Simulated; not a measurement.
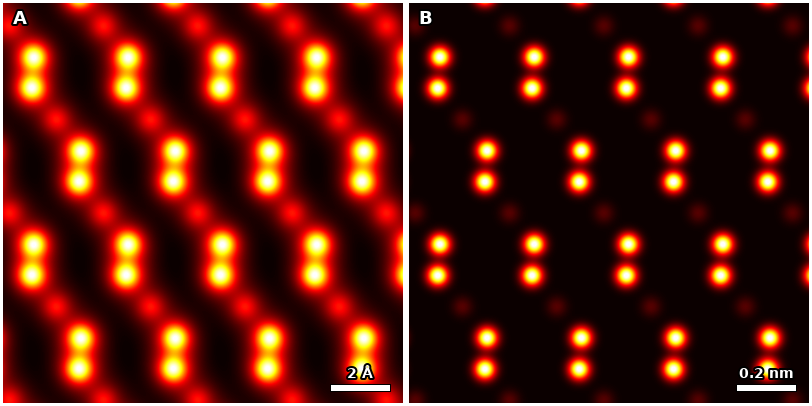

Two simulated images of the same area of SiTe₂ (P-3m1, No. 164) along [101], with a probe of 0.58 Å. One is incoherent Z contrast (Z^1.7 per atom), the other the projected potential of neutral atoms blurred by the probe (iDPC-like, thin sample). Brightness is counted from the darkest point of the image. Structure used: a calculation's starting geometry; the starting structure was generated, so it need not be a known form of this composition.

Question: Which panel is which, and how can one tell?

Answer: B is the Z-contrast image and A the potential image. The columns of 1 Si per repeat reach about 11 % of the brightest peak (1 Te) in B but about 39 % in A, mainly since the potential grows much more slowly with atomic number.

Time and hardware: the HSE06 single point behind this (3 atoms in its input) needed 8.5 s (wall time) on 4 threads (processor not recorded). The program was a development build.
